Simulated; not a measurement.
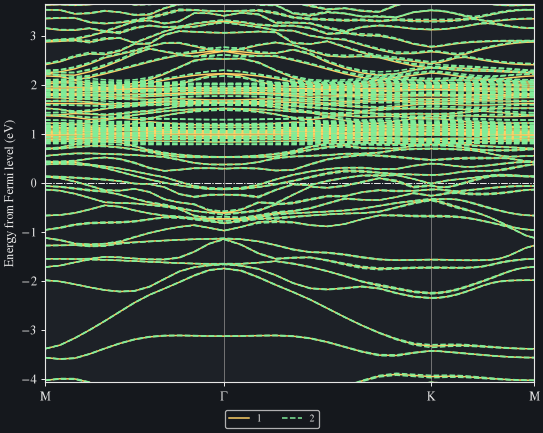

Band structures of a (111) slab cut from LaMg2 (Fd-3m), ended by La above and Mg below, 12 atoms in the cell, by two methods on the same cell. Each is counted from its own Fermi level.

**Which curve is which? The methods: PBE, PBE+SOC.**

1 is PBE; 2 is PBE+SOC. PBE gives a metal and PBE+SOC gives a metal. Spin-orbit coupling splits levels that are degenerate without it.

Settings. PBE: DFT PBE, scalar-relativistic, plane waves, PAW, no spin polarisation, 6×6×1 k mesh, 420 eV cutoff, Gaussian smearing of 0.1 eV. PBE+SOC: DFT PBE, spin-orbit coupling, plane waves, PAW, 6×6×1 k mesh, 420 eV cutoff, Gaussian smearing of 0.1 eV.

Time and hardware: of two timed runs behind this, the shorter needed 87 s of wall time and the longer 12 min, on 4 threads of Intel Xeon Platinum 8375C (Ice Lake). Shared hosts; development build.
